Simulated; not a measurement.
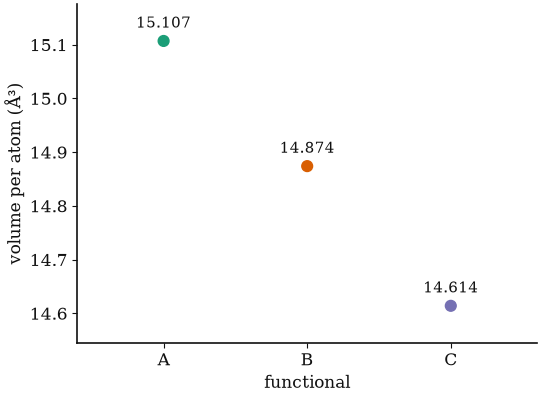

The plot gives the computed volume per atom by functional for BaZrO₃. The labels are replaced by letters. In alphabetical order the cases are: PBE; PBEsol; r2SCAN.

How it was computed, with an electronic-structure code: relaxed lattice of one prototype by several density functionals, zero stress, symmetry kept, spin-unpolarised plane waves.

```
            setting                         value
          prototype  tetragonal perovskite B host
      atoms in cell                             5
periodic directions                             3
```

**Which letter stands for which functional?**

A: PBE (15.1 Å³); B: r2SCAN (14.9 Å³); C: PBEsol (14.6 Å³).

Cost: 3 timed runs behind this (inputs of 5 atoms) took 16 to 22 s of wall time each, on 2 threads of AMD EPYC 7R13 (Zen 3). The machines were shared, and the program was a development build.
